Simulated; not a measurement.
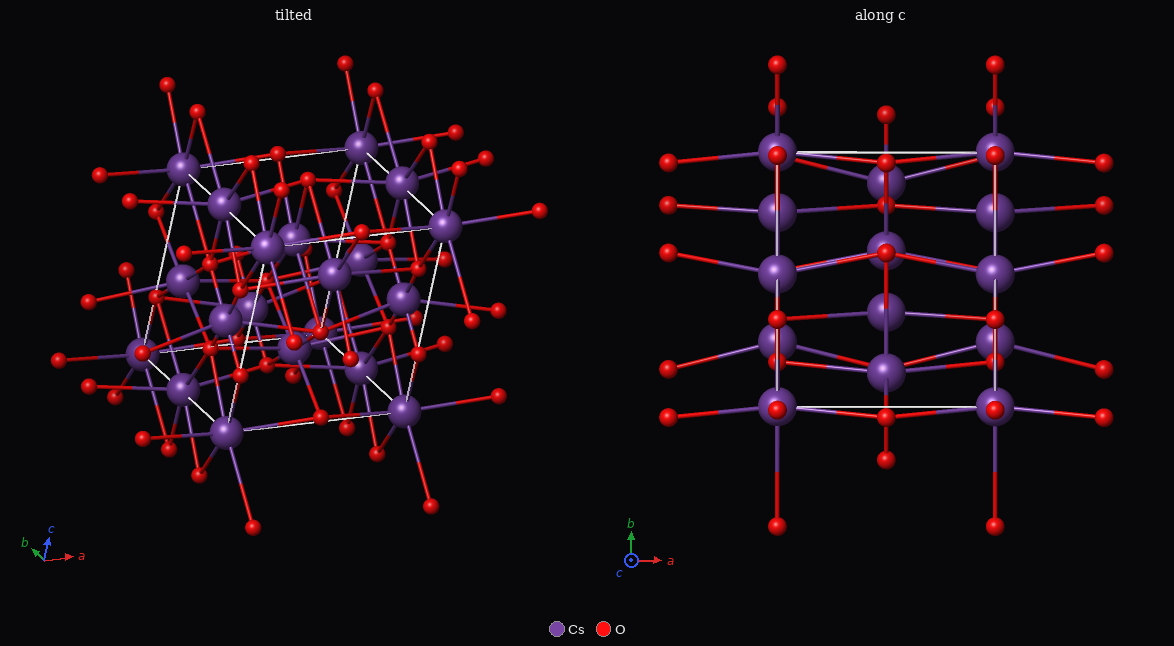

An orthographic ball-and-stick view of the structure, slightly off an axis and along the c axis. The parallelepiped is the unit cell. A few atoms beyond the faces are included.

CsO, a = 6.13 Å, b = 8.05 Å, c = 8.63 Å, α = 117.03°, β = 90.03°, γ = 90.00°.

Level of theory: DFT, PBEsol, plane waves, PAW. Settings were 420 eV cutoff, k-points about 0.27 Å⁻¹ apart, Fermi-Dirac smearing of 0.05 eV, no spin polarisation.

Question: Classify it as metallic or gapped, with the value.

Answer: A semiconductor at this level, with a gap of 1.90 eV, direct.

The model was built from a structure type filled with these elements by a generator (whether the compound takes this form wasn't checked). This is the structure after a relaxation with DFT, PBEsol, plane waves, PAW.

Timing: the PBEsol relaxation behind this (16 atoms in its input) needed 4.5 min on one NVIDIA H100 GPU, with 2 threads of AMD EPYC 7R13 (Zen 3). The host was shared with other jobs. The program was a development build.
